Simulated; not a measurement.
## Band-structure calculation, with input and output: NaCl

The run: band-structure calculation of NaCl (2 atoms in the cell). Method and program: DFT, PBE, plane waves, PAW, no spin polarisation.

The structure was built on a prototype by a generator. The geometry comes from this level: r2SCAN (a point of a series of strains). It belongs to a series of runs on one base structure; here: hydrostatic strain +2.9%. Figures and captions count atoms from 1; the log counts them from 0 in places.

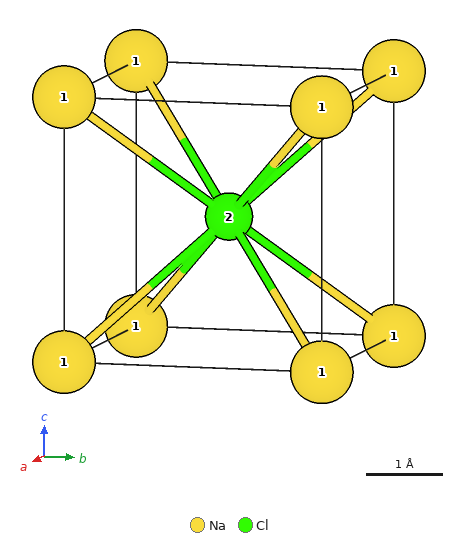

Fig. 1: The structure (ball-and-stick view of the cell of the calculation, seen slightly off an axis; atoms are numbered from 1 in the order of the input). Near neighbours in the crystal (not all of them lie inside the picture): Na has 8 Cl at 3.08 Å; Cl has 8 Na at 3.08 Å.

Results in brief

```json
{"quantity": "outcome", "value": "converged"}
{"quantity": "space group (tolerance 0.01 Å)", "value": "Pm-3m (221)"}
{"quantity": "electrons treated", "value": "16"}
{"quantity": "free energy", "value": "−2569.2383 eV"}
{"quantity": "Fermi energy", "value": "3.844 eV"}
{"quantity": "gap on the k-point mesh", "value": "3.82 eV"}
{"quantity": "pressure", "value": "−1.06 GPa"}
{"quantity": "largest force (length of the vector)", "value": "under 0.001 eV/Å"}
{"quantity": "hardware", "value": "4 threads of an x86-64 CPU, shared host"}
{"quantity": "wall time", "value": "1.6 s (CPU time 3.5 s)"}
{"quantity": "peak memory", "value": "0.32 GiB"}
```

The input
```yaml
crystal:
  lattice:
    - [3.5609105587, 0.0, 0.0]
    - [0.0, 3.5609105587, 0.0]
    - [0.0, 0.0, 3.5609105587]
  atoms:
    - { symbol: Na, position: [0.0, 0.0, 0.0] }
    - { symbol: Cl, position: [0.5, 0.5, 0.5] }
kpoints:
  mp_grid: { grid: [8, 8, 8] }
  band_path:
    path:
      - [0.0, 0.0, 0.0]
      - [0.0, 0.5, 0.0]
      - [0.5, 0.5, 0.0]
      - [0.5, 0.5, 0.5]
      - [0.0, 0.5, 0.5]
    npoints: 1
hamiltonian:
  xc: pbe
scf:
  occupations: { method: fermi_dirac, width: 0.02 }
  n_extra_bands: 4
output:
  forces: true
  stress: true
  eigenvalues: true
  write_density: true
  write_potential: true
  elf: true
  volumetric_format: npy
```

Launch command:
```bash
dft run input.yaml --threads 4 --pin off --max-ram 3686MiB --backend cpu --events-out ev --progress --plain --runs-dir out
```

Output
```
scf.n_extra_bands = 4 over 8 filled bands (N_el = 16.0): the run solves 12 bands
Engine: dft, x86_64-unknown-linux-gnu
Pseudopotentials: kind: paw
Pseudopotential: Na, paw, valence charge 9, recommended cutoff 420 eV (normal), Na.paw
Pseudopotential: Cl, paw, valence charge 7, recommended cutoff 420 eV (normal), Cl.paw
Functional definition: PBE
  parameter kappa = 0.804
  parameter beta = 0.06672455060314922
  exchange = pbe_x(kappa = kappa, mu = beta*pi^2/3)
  correlation = pbe_c(beta = beta)
Crystal: 2 atoms, lattice volume = 45.153 Å³
Basis set: ecut = 420 eV, 895 PW (Γ), exchange–correlation on 48×48×48 points (8 copies of the dense FFT grid, shifted against one another)
Bands: 12, of which v1, the nominal top of the filled ones, is band 8 counted from 1 (7 counted from 0)
Symmetry: 48 space group operations
Space group: Pm-3m (ITA 221), of the structure as read, at distance tolerance 3.6e-5 Å
k-points: 35 of 512
Non-local potential: Na, projectors of the file, l = 0: 3, l = 1: 2, l = 2: 1
Non-local potential: Cl, projectors of the file, l = 0: 2, l = 1: 2, l = 2: 2
PAW form: soft (Blöchl's): semilocal exchange-correlation on the pseudo side does not see the compensation charge
PAW one-centre angular grid: Na, 110 points (default); XC on 64 Gauss nodes
PAW one-centre angular grid: Cl, 110 points (default); XC on 64 Gauss nodes
Initial density: superposition of atomic densities (neutral atoms: chi_scale 0, normalization atom), corrected by the library's trained network
Initial wavefunctions: pseudopotential atomic-orbital guess
Functional: x = pbe(κ = 0.804, μ = 0.2195149727645171), c = pbe(β = 0.06672455060314922)
SCF iter   1: F=—  HF=-2569.238203 eV  |F-HF|=—  |Δ(HF+E_count)|=         —  Δρ=6.95e-4  dr2=3.33e-4  ethr=1.77e-3  ⟨swp⟩=6.0  Hψ=2500  notcnv=0
preconditioner: auto → none  [insulator: Δε(μ)=3.801 eV  Ē_g=13.158 eV  σ=0.020 eV  W_gap=1.00  n_scr=6 (ndim 8)  ℏωp=15.6 eV  f_vac=0.016  D(μ)=0.00/eV (n_scr^D=0)  ε∞_Penn≈2.4]
SCF iter   2: F=—  HF=-2569.238520 eV  |F-HF|=—  |Δ(HF+E_count)|=   3.16e-4  Δρ=1.10e-3  dr2=8.35e-4  ethr=2.08e-6  ⟨swp⟩=2.0  Hψ=1037  notcnv=0
SCF iter   3: F=—  HF=-2569.238321 eV  |F-HF|=—  |Δ(HF+E_count)|=   1.99e-4  Δρ=6.22e-4  dr2=2.68e-4  ethr=2.08e-6  ⟨swp⟩=2.0  Hψ=496  notcnv=0
SCF iter   4: F=—  HF=-2569.238236 eV  |F-HF|=—  |Δ(HF+E_count)|=   8.48e-5  Δρ=1.14e-4  dr2=8.45e-6  ethr=1.67e-6  ⟨swp⟩=2.0  Hψ=512  notcnv=0
SCF iter   5: F=—  HF=-2569.238285 eV  |F-HF|=—  |Δ(HF+E_count)|=   4.89e-5  Δρ=1.07e-4  dr2=8.49e-6  ethr=5.28e-8  ⟨swp⟩=2.0  Hψ=560  notcnv=0
SCF iter   6: F=—  HF=-2569.238283 eV  |F-HF|=—  |Δ(HF+E_count)|=   2.37e-6  Δρ=4.90e-5  dr2=1.77e-6  ethr=5.28e-8  ⟨swp⟩=1.4  Hψ=464  notcnv=0
SCF iter   7: F=—  HF=-2569.238282 eV  |F-HF|=—  |Δ(HF+E_count)|=   4.33e-7  Δρ=2.57e-5  dr2=4.91e-7  ethr=1.10e-8  ⟨swp⟩=1.2  Hψ=444  notcnv=0
SCF iter   8: F=-2569.238282 eV  HF=-2569.238282 eV  |F-HF|=4.65e-8  |Δ(HF+E_count)|=   1.37e-7  Δρ=9.21e-6  dr2=6.31e-8  ethr=6.25e-10  ⟨swp⟩=6.0  Hψ=2251  notcnv=0
SCF 1 converged in 8 iterations: F = -2569.238282 eV  dr2 = 6.31e-8
  greatest PAW one-centre occupation: 0.999 electrons in one spin orbital (limit 2), on the Na atom at site 0 (counted from 0), in its partial waves of l = 0
```

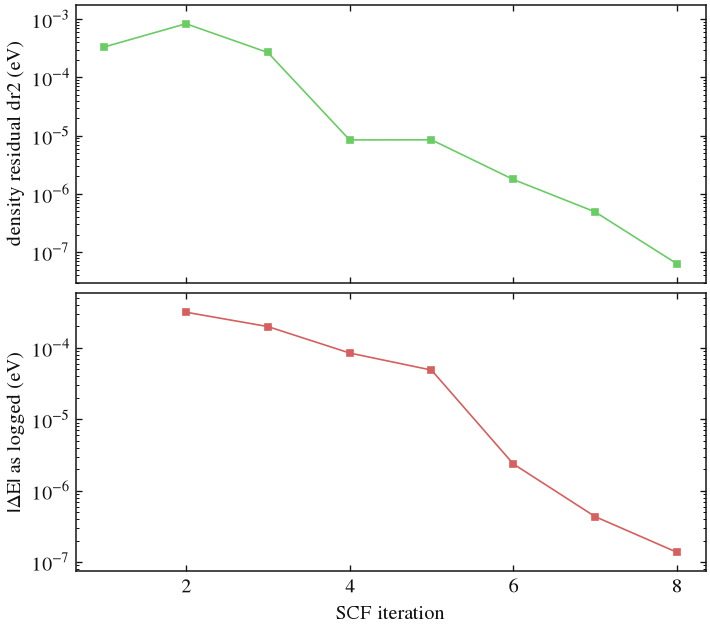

Fig. 2: Convergence of the self-consistent field: density residual dr2 and size of the energy change against the SCF iteration. The residual comes down, with one marked jump up, by a factor of about 2.5, at step 2.

```
NSCF: frozen V_eff on 5 k-points
SCF converged after 8 iterations
Free energy (F): -2569.238282 eV
Harris-Foulkes:  -2569.238282 eV  (|F-HF|=4.65e-8)
Internal energy: -2569.238282 eV  (E = F + TS)
E sigma→0 (E₀):  -2569.238282 eV
Fermi energy:    3.843622 eV
--- Per-component energies (eV) ---
  E_band       = -235.802864
  E_kinetic    = 282.284833
  E_local      = -1499.431525  (includes V_loc(G=0)·N_el)
  E_nonlocal   = 143.366002
  E_hartree    = 523.897113
  E_xc         = -146.789422
  E_vxc        = -172.998442  (∫ρ·V_xc dr)
  E_paw        = -922.487163  (= ΣΔE_a)
  E_vpaw       = -36.815009  (= ΣTr[D̂ρ^β])
  E_aug_tail   = 0.000070  (compensation charges beyond the density's cutoff)
  E_ewald      = -950.078190
  E_smearing   = -0.000000  (= −TS)
  E_closure    = -0.000000  (closes the sum)
  Σ components = -2569.238282   (vs F -2569.238282, Δ=0.00e0)
--- Forces (eV/Å), atoms counted from 1 ---
  atom   1  Na    -0.00000000     0.00000000     0.00000000
  atom   2  Cl     0.00000000    -0.00000000     0.00000000
  max |Σ_I F_I| component: 3.90e-30 eV/Å
--- Stress (GPa, compression-positive) ---
       -1.061402      -0.000000       0.000000
       -0.000000      -1.061402       0.000000
        0.000000       0.000000      -1.061402
  P = ⅓ Tr σ = -1.0614 GPa (-10.614 kbar)
--- Band table (eV; the first three rows and the last of 35) ---
  k-point 0: bands = ["-48.3144", "-20.2128", "-20.2128", "-20.2128", "-11.2946", "1.4655", "1.4655", "1.4655", "5.7363", "10.4896", "10.4896", "17.1461"]
  k-point 1: bands = ["-48.3143", "-20.2177", "-20.2124", "-20.2124", "-11.2518", "1.0114", "1.4961", "1.4961", "6.1673", "10.6535", "10.7707", "15.8532"]
  k-point 2: bands = ["-48.3139", "-20.2294", "-20.2113", "-20.2113", "-11.1452", "0.1466", "1.5719", "1.5719", "7.0589", "11.1162", "11.1309", "14.6341"]
  k-point 34: bands = ["-48.3109", "-20.2350", "-20.2350", "-20.2350", "-10.5114", "0.2189", "0.2189", "0.2189", "9.0042", "9.0042", "9.0042", "13.1890"]
```

File bands.tsv
```
# k_distance	band_0	band_1	band_2	band_3	band_4	band_5	band_6	band_7	band_8	band_9	band_10	band_11
# fermi_ev = 3.843622
# lock_threshold_ev = 1e-6
# [0, 0, 0] at k_distance = 0.000000
# [0, 0.5, 0] at k_distance = 0.882244
# [0.5, 0.5, 0] at k_distance = 1.764488
# [0.5, 0.5, 0.5] at k_distance = 2.646733
# [0, 0.5, 0.5] at k_distance = 3.528977
# levels_relative_to = fermi_ev
# free_energy_ev = -2569.238282
# largest_residual_norms_ev = 5.086e-4 6.667e-4 7.498e-4 7.807e-4 3.790e-4 9.273e-4 1.176e-3 1.386e-3 1.097e-3 5.652e-4 1.595e-3 1.544e-3
0.000000	-52.158070	-24.056407	-24.056407	-24.056407	-15.138214	-2.378117	-2.378117	-2.378117	1.892667	6.645936	6.645936	13.302462
0.882244	-52.156879	-24.089538	-24.053438	-24.053438	-14.828941	-4.652300	-2.159685	-2.159685	4.830738	6.306810	8.486726	9.677146
1.764488	-52.155713	-24.082861	-24.082861	-24.050803	-14.592795	-4.017963	-4.017963	-1.926373	3.598707	7.795881	8.772212	8.772212
2.646733	-52.154570	-24.078583	-24.078583	-24.078583	-14.355050	-3.624707	-3.624707	-3.624707	5.160562	5.160562	5.160562	9.345420
3.528977	-52.155713	-24.082861	-24.082861	-24.050803	-14.592795	-4.017963	-4.017963	-1.926373	3.598707	7.795881	8.772212	8.772212
```

File rho_z.tsv
```
# z_ang	rho[e/angstrom^3]
# format = dft-planar-average/11
# lattice	3.560910559	0.000000000	0.000000000
# lattice	0.000000000	3.560910559	0.000000000
# lattice	0.000000000	0.000000000	3.560910559
# sites	2
# site	11	0.000000000	0.000000000	0.000000000
# site	17	1.780455279	1.780455279	1.780455279
0.000000	9.073707e-1
0.148371	8.016159e-1
0.296743	5.465471e-1
0.445114	2.886162e-1
0.593485	1.469963e-1
0.741856	1.195011e-1
0.890228	1.452818e-1
1.038599	1.988005e-1
1.186970	2.697591e-1
1.335341	3.354102e-1
1.483713	3.731227e-1
1.632084	3.821773e-1
1.780455	3.814580e-1
1.928827	3.821773e-1
2.077198	3.731227e-1
2.225569	3.354102e-1
2.373940	2.697591e-1
2.522312	1.988005e-1
2.670683	1.452818e-1
2.819054	1.195011e-1
2.967425	1.469963e-1
3.115797	2.886162e-1
3.264168	5.465471e-1
3.412539	8.016159e-1
```

File v_z.tsv
```
# z_ang	v_es[eV]	v_tot[eV]
# format = dft-planar-average/11
# xc	pbe
# density_cutoff_ev	1680
# datasets	Na=:simpson_from_first_knot:soft	Cl=:simpson_from_first_knot:soft
# lattice	3.560910559	0.000000000	0.000000000
# lattice	0.000000000	3.560910559	0.000000000
# lattice	0.000000000	0.000000000	3.560910559
# sites	2
# site	11	0.000000000	0.000000000	0.000000000
# site	17	1.780455279	1.780455279	1.780455279
0.000000	-1.018271e0	-8.301987e0
0.148371	-4.929968e-1	-7.549165e0
0.296743	8.966744e-1	-6.123315e0
0.445114	2.624726e0	-4.445099e0
0.593485	4.059164e0	-2.976407e0
0.741856	4.834848e0	-2.323980e0
0.890228	4.975731e0	-2.504206e0
1.038599	4.382247e0	-3.615503e0
1.186970	3.099842e0	-5.427384e0
1.335341	1.609868e0	-7.498435e0
1.483713	3.292041e-1	-9.296990e0
1.632084	-5.165421e-1	-1.050280e1
1.780455	-8.161471e-1	-1.090887e1
1.928827	-5.165421e-1	-1.050280e1
2.077198	3.292041e-1	-9.296990e0
2.225569	1.609868e0	-7.498435e0
2.373940	3.099842e0	-5.427384e0
2.522312	4.382247e0	-3.615503e0
2.670683	4.975731e0	-2.504206e0
2.819054	4.834848e0	-2.323980e0
2.967425	4.059164e0	-2.976407e0
3.115797	2.624726e0	-4.445099e0
3.264168	8.966744e-1	-6.123315e0
3.412539	-4.929968e-1	-7.549165e0
```

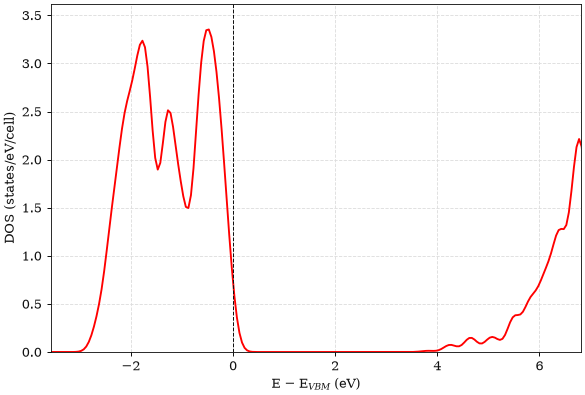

Fig. 3: Density of states (the curve is built from the levels of the k mesh with Gaussians 0.3 eV wide, which also blur the band edges), with energies from the valence-band top. There is a gap of 3.82 eV on the k-point mesh. Small ripples come from the finite k-point mesh.

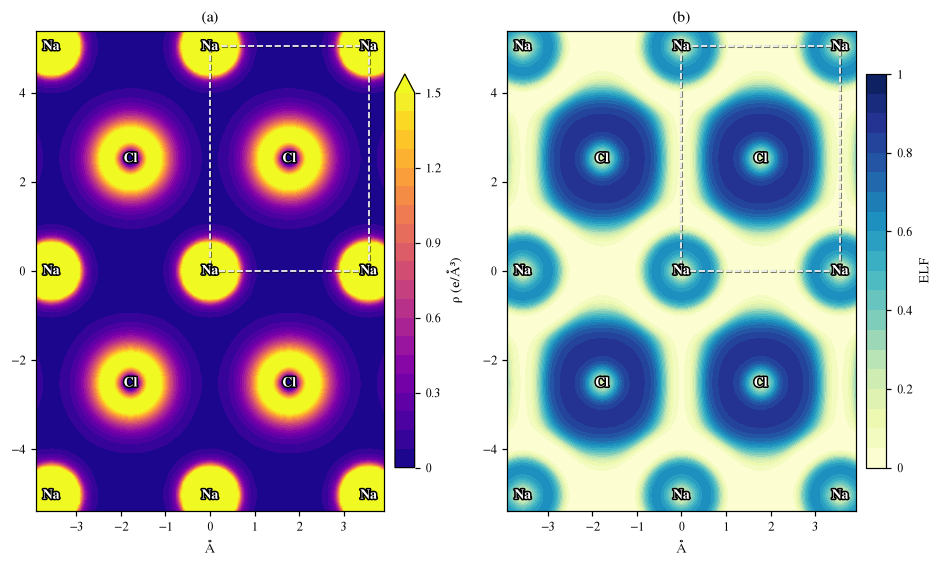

Fig. 4: (a) valence electron density; (b) electron localisation function on the (11̄0) plane of the conventional cell. The plane passes through Na and Cl nuclei. Away from the nuclei the density in this plane falls to 0.01 e/Å³ at its lowest. The strong features right at Na lie inside the PAW spheres (semicore, d or f shells) and say nothing about bonding. The fields are those of the smooth PAW valence density.

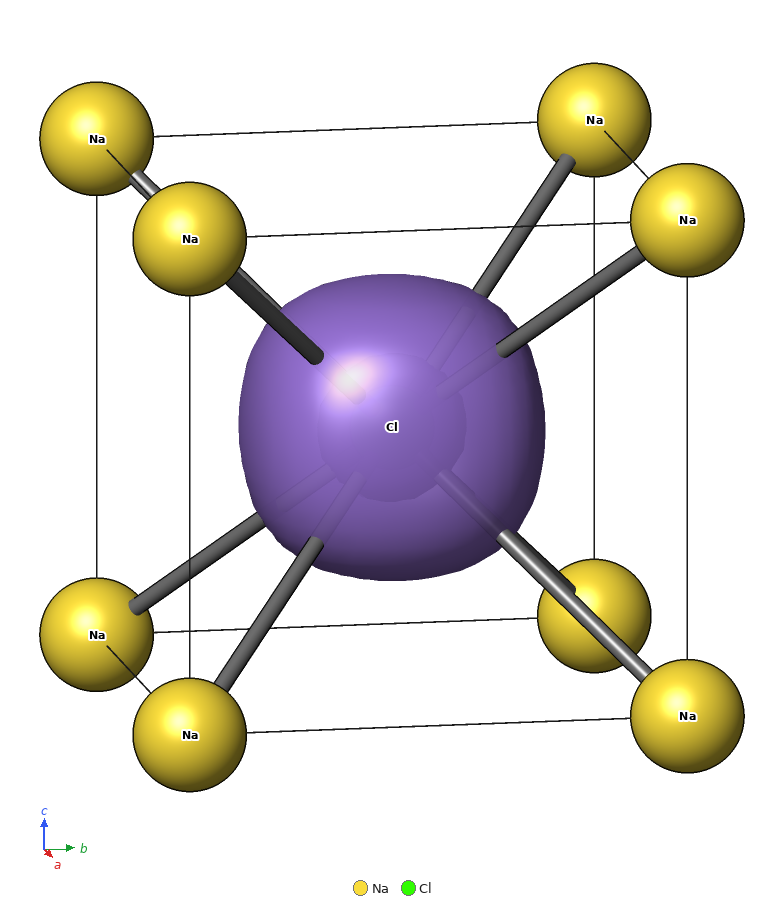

Fig. 5: Isosurface of the electron localisation function at 0.8 (purple), seen slightly off an axis. Only the valence region is drawn (cores and ρ < 0.01 e/Å³ removed). Sticks mark near contacts. The outline is the cell set on symmetry axes. Values along some short contacts: Na–Cl (3.08 Å): the ELF is about 0.35 at the midpoint (a closed-shell, largely ionic contact).
